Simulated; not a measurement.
Input of the run:

```
crystal:
  lattice:
    - [0.0, 2.5484, 2.5484]
    - [2.5484, 0.0, 2.5484]
    - [2.5484, 2.5484, 0.0]
  atoms:
    - { symbol: Ba, position: [0.0, 0.0, 0.0] }
    - { symbol: O, position: [0.5, 0.5, 0.5] }
basis:
  precision: f64
  xc_grid: 2
kpoints:
  mp_grid: { grid: [4, 4, 4], shift: [0, 0, 0] }
hamiltonian:
  xc: pbe
  dispersion: none
  pseudopotentials: { kind: all_electron, nuclear_model: gaussian }
magnetization:
  spin_polarized: false
scf:
  lower_state_search: "off"
  max_iter: 200
  occupations: { method: fixed }
  convergence: { dr2_threshold: "1e-10 eV" }
output: {}
gw:
  n_empty_bands: 213
  ecut_chi: 200
  ecutfock_ratio: 1
  qp_bands: [v8, c2]
  plasmon_pole_fit_frequency: 18.26
```

What do the quasiparticle corrections do to the gap?

The gap on the mesh goes from 0.82 eV in PBE to 1.84 eV, an opening of 1.01 eV before rounding. The valence top moves by −0.60 eV and the conduction bottom by +0.42 eV.

These values hold for 213 empty bands and a screening cutoff of 200 eV on this mesh, not for the basis limit.

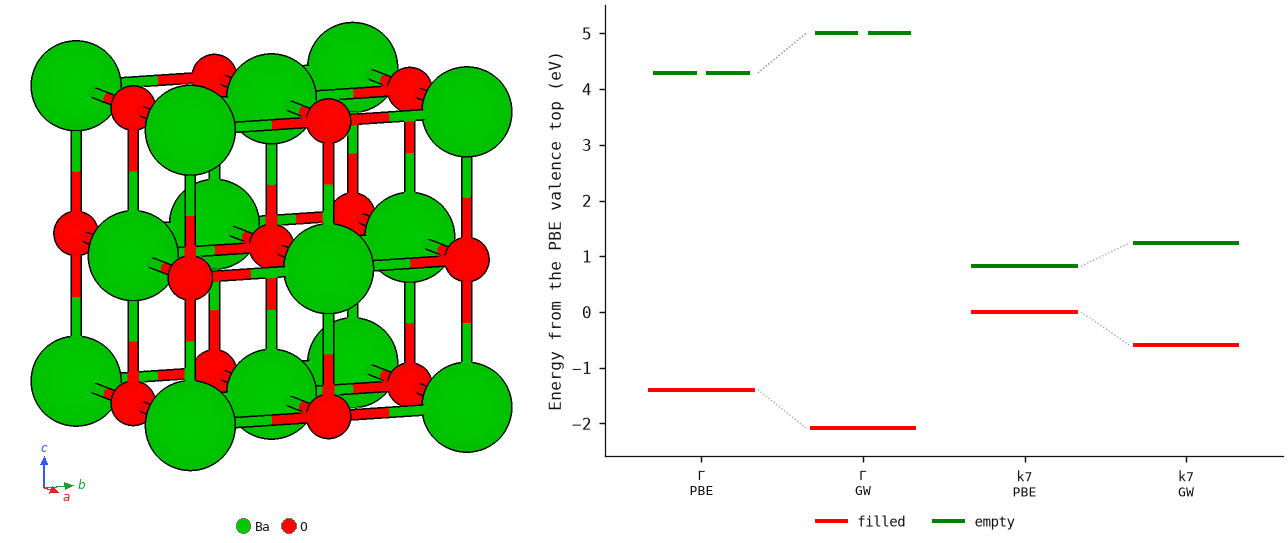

Kohn-Sham (PBE) and quasiparticle levels side by side at points of the k mesh; filled and empty levels have different colours. The structure is drawn too.

Simulated data, not a measurement (program: the program).
